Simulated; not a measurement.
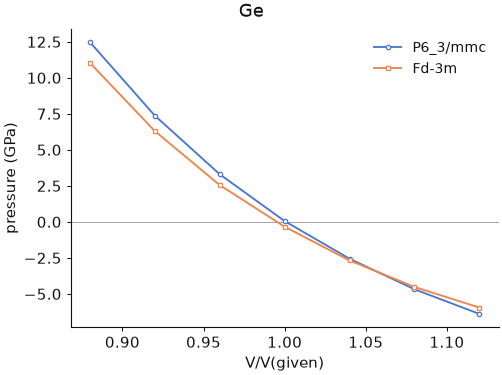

The figure shows the pressure against V/V(given), with one curve for each structure, for Ge.

Method: plane-wave DFT, scalar-relativistic PAW made under PBE with cores redone for the functional, no dispersion; the given relaxed cell is scaled uniformly, energy at zero smearing counts from the unscaled cell, pressure at the given Fermi-Dirac smearing is positive in compression. Level: PBEsol, no spin polarisation.

wave cutoff 420 eV.

Settings that differ: P6_3/mmc: k mesh 16×16×5, smearing width 0.1 eV; Fd-3m: k mesh 9×9×9, smearing width 0.05 eV; V(given) differs: P6_3/mmc 18.47 Å³/atom, Fd-3m 22.97 Å³/atom.

The numbers behind the figure:

P6_3/mmc:
```json
{"V/V(given)": "0.88", "pressure (GPa)": "12.48"}
{"V/V(given)": "0.92", "pressure (GPa)": "7.38"}
{"V/V(given)": "0.96", "pressure (GPa)": "3.31"}
{"V/V(given)": "1.00", "pressure (GPa)": "0.06"}
{"V/V(given)": "1.04", "pressure (GPa)": "-2.55"}
{"V/V(given)": "1.08", "pressure (GPa)": "-4.67"}
{"V/V(given)": "1.12", "pressure (GPa)": "-6.38"}
```

Fd-3m:
```json
{"V/V(given)": "0.88", "pressure (GPa)": "11.04"}
{"V/V(given)": "0.92", "pressure (GPa)": "6.31"}
{"V/V(given)": "0.96", "pressure (GPa)": "2.56"}
{"V/V(given)": "1.00", "pressure (GPa)": "-0.33"}
{"V/V(given)": "1.04", "pressure (GPa)": "-2.67"}
{"V/V(given)": "1.08", "pressure (GPa)": "-4.51"}
{"V/V(given)": "1.12", "pressure (GPa)": "-5.94"}
```

Time and hardware: 14 timed runs behind this (PBEsol equation of state; inputs of 2 to 4 atoms) took 0.95 to 12 s of wall time each (median 4.1 s), on 2 to 4 threads (processor not recorded). The program was a development build.
